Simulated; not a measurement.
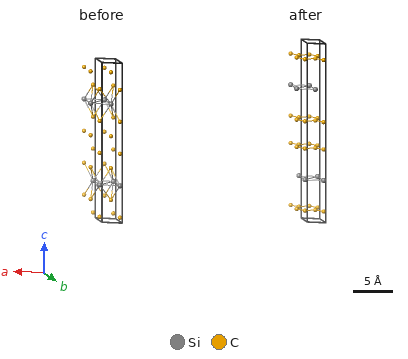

The structure of a crystal of SiC$_{4}$ (a generated structure, set up in P6_3/mmc) (coarse preliminary run) before (left) and after (right) a relaxation, at one scale.

A ball-and-stick model of the cell of the calculation, repeated 2 × 2 × 1 with one cell outlined, seen from a free direction.

Theory: DFT PBE, scalar-relativistic, plane waves, PAW.

Input
```yaml
crystal:
  lattice:
    - [2.68823481, 0.0, 0.0]
    - [-1.34411741, 2.32807964, 0.0]
    - [0.0, 0.0, 21.23617966]
  atoms:
    - { symbol: Si, position: [0.33333333, 0.66666667, 0.25] }
    - { symbol: Si, position: [0.66666667, 0.33333333, 0.75] }
    - { symbol: C, position: [0.33333333, 0.66666667, 0.85] }
    - { symbol: C, position: [0.33333333, 0.66666667, 0.05] }
    - { symbol: C, position: [0.33333333, 0.66666667, 0.45] }
    - { symbol: C, position: [0.33333333, 0.66666667, 0.65] }
    - { symbol: C, position: [0.66666667, 0.33333333, 0.95] }
    - { symbol: C, position: [0.66666667, 0.33333333, 0.15] }
    - { symbol: C, position: [0.66666667, 0.33333333, 0.35] }
    - { symbol: C, position: [0.66666667, 0.33333333, 0.55] }
basis:
  ecutwfc: 420
kpoints:
  mp_grid: { grid: [6, 6, 1] }
hamiltonian:
  xc: pbe
scf:
  occupations: { method: gaussian, width: 0.1 }
  lower_state_search: "off"
output:
  forces: true
  stress: true
  eigenvalues: true
relax:
  adjacent_minimum: "off"
  f_tol: 0.04
  max_steps: 70
  cell: { stress_tol: 0.4 }
```

Command:
```bash
dft run input.yaml --threads 1 --pin off --max-ram 2560MiB --backend cpu --events-out ev --progress --plain --runs-dir out
```

### What changed between the two?

The largest moves relative to the cell, 1.75 Å, are those of C3, C6, C8 and C9. C3 goes along +c. Si stays in place. The drawn cell changes as follows: a = b 2.688 → 2.471 Å (−8.1 %), c 21.236 → 23.764 Å (+11.9 %); the volume changes by −5.5 %. Among the contacts that change: Si1–C8 2.630 → 4.366 Å, C3–C7 2.630 → 1.427 Å, Si1–Si1 2.688 → 2.471 Å. New near contacts form: C3–C7 (2.63 → 1.43 Å), C4–C8 (2.63 → 1.43 Å), C5–C9 (2.63 → 1.43 Å), C6–C10 (2.63 → 1.43 Å). The space group stays P6_3/mmc (No. 194). The energy falls by 41.607 eV per cell of the calculation in 20 accepted moves (22 points after the start). Largest force component: 0.067 eV/Å at the start, 0.0018 eV/Å at the end. Pressure: −24.61 GPa at the start and 0.13 GPa at the end. At 2 points the geometry stayed and the basis and grid were re-selected for the new cell (energy shift of 12.6 meV per cell of the calculation at most each time).

Limits of the set-up: the k-point mesh may be coarse for a cell with partly filled bands.

Time and hardware: the PBE cell relaxation behind this (10 atoms in its input) took 57 s (wall time) on one thread of Intel Xeon at 2.7 GHz, with a peak memory of 0.39 GiB. The host was shared with other jobs. The program was a development build.
